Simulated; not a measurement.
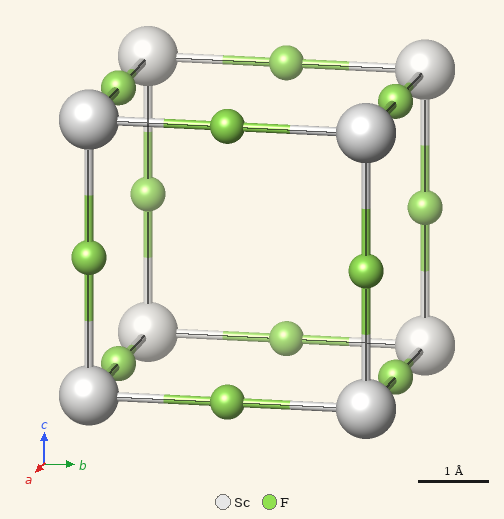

Ball-and-stick representation of a periodic structure, projected slightly off an axis. The conventional unit cell is drawn as a box. Cell: a = 4.06 Å, b = 4.06 Å, c = 4.06 Å, α = 90.00°, β = 90.00°, γ = 90.00°.

Origin of the cell: a structure based on an entry of the Crystallography Open Database. Earlier steps of the study, as a rule a relaxation of our own, may have changed the cell and positions, so they can lie some per cent off the listed ones. It was run through an electronic-structure code as a DFT input.

What can be read from this drawing?

This is ScF₃. The structure has Pm-3m (No. 221) symmetry and a primitive cubic lattice. It adopts the structure known as ReO₃ type. The cell comprises 1 formula unit: 1 Sc, 3 F. Sc is linked to six F in an octahedral arrangement at about 2.0 Å. Each F atom is coordinated by two Sc in a linear arrangement at about 2.0 Å. The bonds build a three-dimensional framework.

The numbers come from an electronic-structure code, DFT r2SCAN, scalar-relativistic, plane waves, PAW, using wavefunction cutoff 500 eV, Brillouin-zone sampling on a 6×6×6 mesh, Gaussian smearing of 0.02 eV, no spin polarisation.

Does it come out as a metal, or with a gap?

An insulator at this level, with a gap of 6.85 eV, indirect.

State the Bader charges by element.

Sc +2.30 e; F -0.77 e.

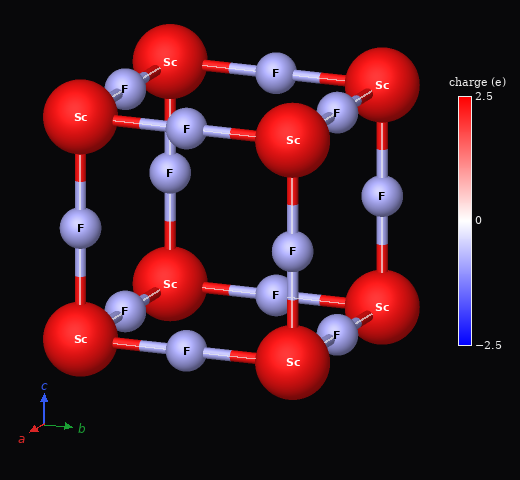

The atoms coloured by those charges. The run's cell of 4 atoms is drawn.

Can this geometry be taken as optimised?

No. All forces vanish to within 0.01 eV/Å. The pressure is -2.2 GPa, so the cell would contract.

Time and hardware: the r2SCAN single point behind this (4 atoms in its input) took 64 s of wall time on one thread of Arm Neoverse N1, with a peak memory of 0.44 GiB. The command was `dft run input.yaml --threads 1 --pin off --max-ram 2560MiB --backend cpu --events-out ev --progress --plain --runs-dir out`. The host was shared, and the program was a development build.
